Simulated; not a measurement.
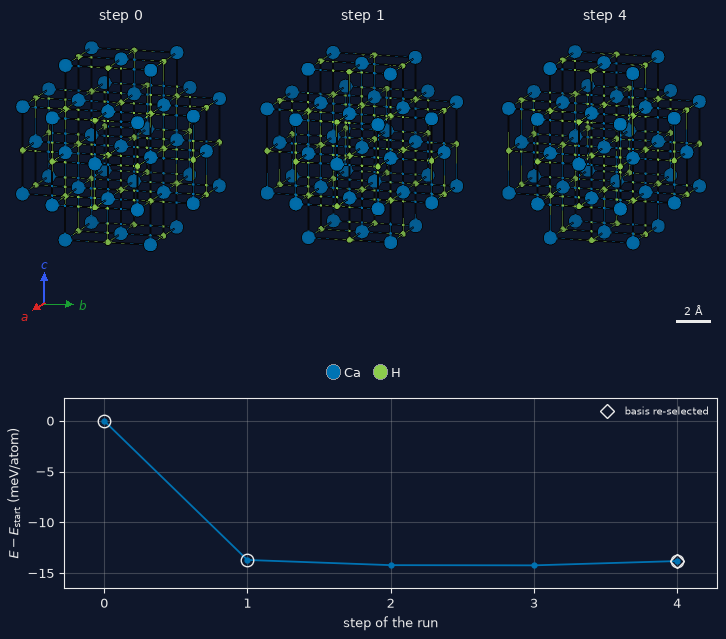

Frames of a relaxation of solid CaH (a generated structure, set up in R-3m), marked on the history of the run. A ball-and-stick model of the conventional cell (4 times the calculation's cell), seen slightly off an axis. Lengths and directions refer to the drawn axes.

All numbers below come from DFT PBE, scalar-relativistic, plane waves, PAW.

The input:
```yaml
crystal:
  lattice:
    - [1.86825, 1.07863464, 3.07810932]
    - [-1.86825, 1.07863464, 3.07810932]
    - [0.0, -2.15726928, 3.07810932]
  atoms:
    - { symbol: Ca, position: [0.5, 0.5, 0.5] }
    - { symbol: H, position: [0.0, 0.0, 0.0] }
basis:
  ecutwfc: 420
kpoints:
  mp_grid: { grid: [18, 18, 18] }
hamiltonian:
  xc: pbe
scf:
  occupations: { method: gaussian, width: 0.1 }
output:
  forces: true
  stress: true
  eigenvalues: true
  write_density: true
  write_potential: true
  elf: true
  volumetric_format: npy
relax:
  adjacent_minimum: "off"
  f_tol: 0.01
  max_steps: 80
  cell: { stress_tol: 0.05 }
```

Command:
```bash
dft run input.yaml --threads 1 --pin off --max-ram 2048MiB --backend cpu --events-out ev --progress --plain --runs-dir out
```

What happens along the run?

No atom moves by more than 0.005 Å relative to the cell. Cell: a = b = c 5.300 → 5.146 Å (−2.9 %), α 89.7° → 90.0°, β 90.3° → 90.0°, γ 90.3° → 90.0°. Volume −8.5 %. Some distances before and after: Ca1–H2 2.650 → 2.573 Å. The space group (tolerance 0.01 Å) goes from R-3m (No. 166) to Fm-3m (No. 225). The energy falls by 13.8 meV per atom in 3 accepted moves (4 points after the start). All forces vanish by symmetry, so only the cell relaxes. The pressure goes from −2.58 to −0.02 GPa. The SCF was repeated once at an unchanged geometry on a basis and grid sized afresh for the cell, which shifted the energy by 0.4 meV per atom at most. Energy changes below include the shifts from bases selected anew. From step 0 to 1: volume −10.2 %, energy −13.7 meV per atom. From step 1 to 4: volume +1.9 %, energy −0.1 meV per atom.

```tsv
step	E − E(0), meV/atom	pressure, GPa	volume, Å³/atom	note
0	0.00	-2.58	18.609	
1	-13.70	0.66	16.713	
2	-14.21	-0.07	17.066	
3	-14.23	0.00	17.031	
4	-13.81	-0.02	17.031	same geometry, new basis
```

The PBE cell relaxation behind this (2 atoms in its input) took 50 s on one thread of Arm Neoverse V2, with a peak memory of 0.51 GiB. The host was shared, and the program was a development build.
